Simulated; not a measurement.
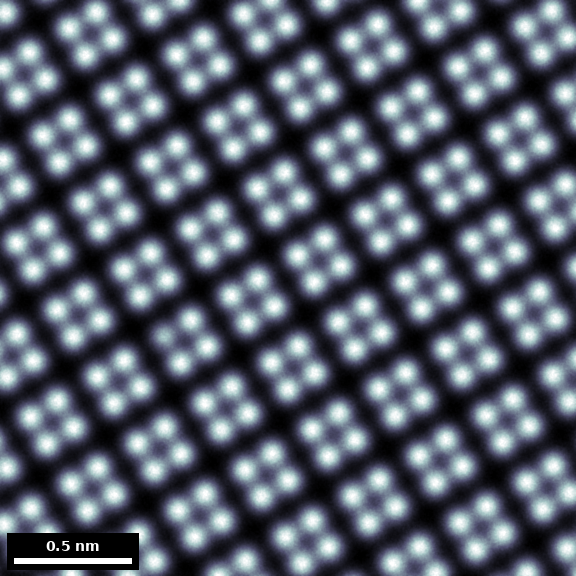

Z-contrast image of Si (Ia-3, No. 206) along [001]. The image is simulated as a sum over atoms of Z^1.7, blurred by a 0.97 Å probe (no channelling). The probe carries 15 % of its weight in a tail 2.5 times as wide. Shot noise was added.

The sample is 4 repeats (26.6 Å) thick. One point defect was put into the perfect crystal, without relaxing the atoms around it. Brightness is counted from the darkest point of the image. Host structure: the input geometry of a calculation.

Where is the defect (in Å from the left and the top edge), and what does its contrast suggest?

At about 7 Å from the left and 14 Å from the top. The column is dimmer, which points to a vacancy or a lighter atom. The column holds 4 atoms (Si) through the sample, and one Si atom is missing, so its peak drops to about 75 % of that of its equals.

Time and hardware: the calculation behind this (8 atoms in its input) needed 2.9 s of wall time on 2 threads (processor not recorded). The program was a development build.
